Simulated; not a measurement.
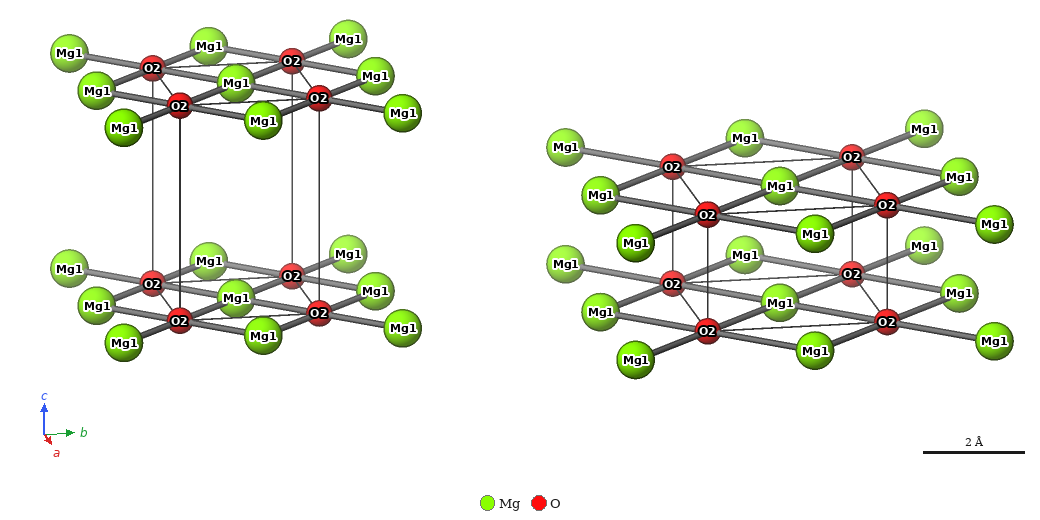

Two geometries of solid MgO (a generated structure, set up in P4/mmm) (coarse preliminary run), drawn at one scale. One is the start of a relaxation, the other its converged end. The picture is a ball-and-stick view of the cell of the calculation, seen slightly off an axis.

Level of theory: DFT PBE, scalar-relativistic, plane waves, PAW. (plane-wave cutoff 420 eV; k-point mesh 6 × 6 × 8; occupations gaussian; smearing width 0.1 eV; no spin polarisation; cell and atoms relaxed; force threshold 0.04 eV/Å; at most 70 steps)

### Which of the two is the end point?

The left one is the relaxed one. No atom moves by more than 0.005 Å relative to the cell. The volume changes by +11.2 %, with a = b 3.642 → 2.829 Å (−22.3 %), c 2.414 → 4.446 Å (+84.2 %). Near-neighbour distances that change, for instance: Mg1–Mg1 2.414 → 4.446 Å, Mg1–O2 2.575 → 2.000 Å. The space group stays P4/mmm (No. 123). After 19 accepted moves (24 points after the start) the energy has fallen by 2192 meV per atom. All forces vanish by symmetry, so only the cell relaxes. The pressure goes from −10.10 to 0.05 GPa. The SCF was repeated 5 times at an unchanged geometry on a basis and grid sized afresh for the cell, which shifted the energy by 74.1 meV per atom at most. The run took 27 s on 1 thread of Arm Neoverse V2, with other jobs on the host, peak memory 0.29 GiB.

Limits of the set-up: without a dispersion correction the spacing of layers or molecules that only dispersion holds together is unreliable.
